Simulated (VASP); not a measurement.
```
CELL_PARAMETERS angstrom
3.96544 0.00000 0.00000
-1.98272 3.43417 0.00000
0.00000 0.00000 6.78018
ATOMIC_POSITIONS crystal
S 0.00000 0.00000 0.99877
Te 0.66667 0.33333 0.49157
Zn 0.00000 0.00000 0.65704
Zn 0.66667 0.33333 0.10262
```

Space group P3m1; a generated structure, not necessarily the stable one; changed on purpose from its base cell (epitaxial xy strain -2.6%); computed pressure about 2 GPa in this cell.

These are results of Kohn-Sham DFT of a periodic cell, r2SCAN, VASP PAW PBE potentials, recommended (VASP), not measurements.

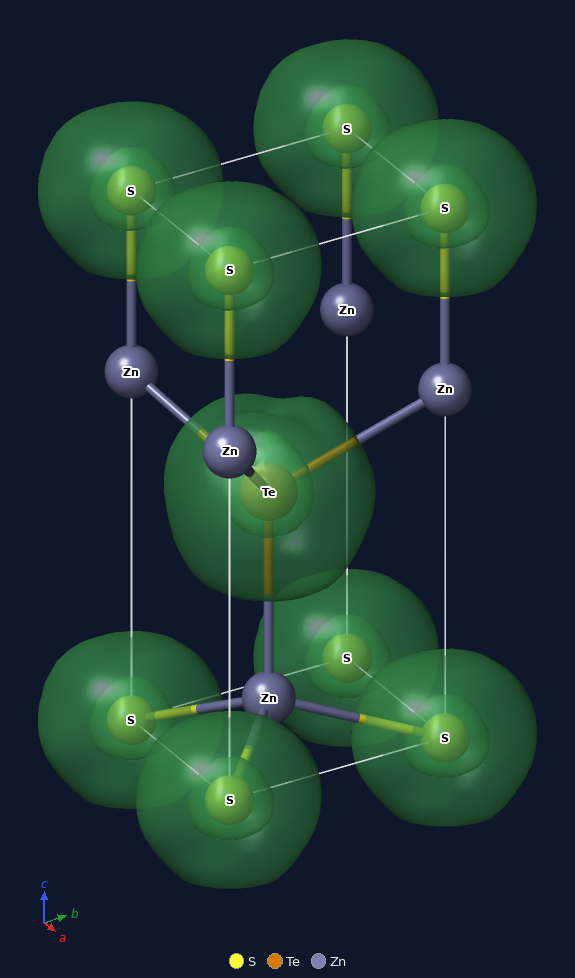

Zn2TeS. Isosurface of the ELF at 0.75 (green), seen slightly off an axis. Only the valence region is drawn (cores and ρ < 0.01 e/Å³ removed). Sticks mark near contacts.

Q: Where are the electrons localised?

A: At this value the surface marks out one region wrapped around S (its valence shell) and one region wrapped around Te (its valence shell), counted in one cell of 4 atoms. Any copies at cell faces, edges or corners count once. Along the contacts the grid gives the following. Zn–S (2.32 Å): the ELF peaks at about 0.90 in the valence shell of S, 0.9 Å from its nucleus, and is about 0.60 at the midpoint. Zn–Te (2.55 Å): the ELF is about 0.75 at the midpoint.

Q: Metal or insulator at this level of theory?

A: It is gapped, with a Kohn–Sham gap of 0.68 eV at the computed k-points, an upper bound to the gap of this method.

Run time: the r2SCAN single point behind this (4 atoms in its input) took 6 min of wall time on one MPI rank of AMD EPYC 9R45 (Zen 5). Command: `mpirun -np 1 vasp_std > vasp.out`. The host was shared with other jobs, which can slow a run.
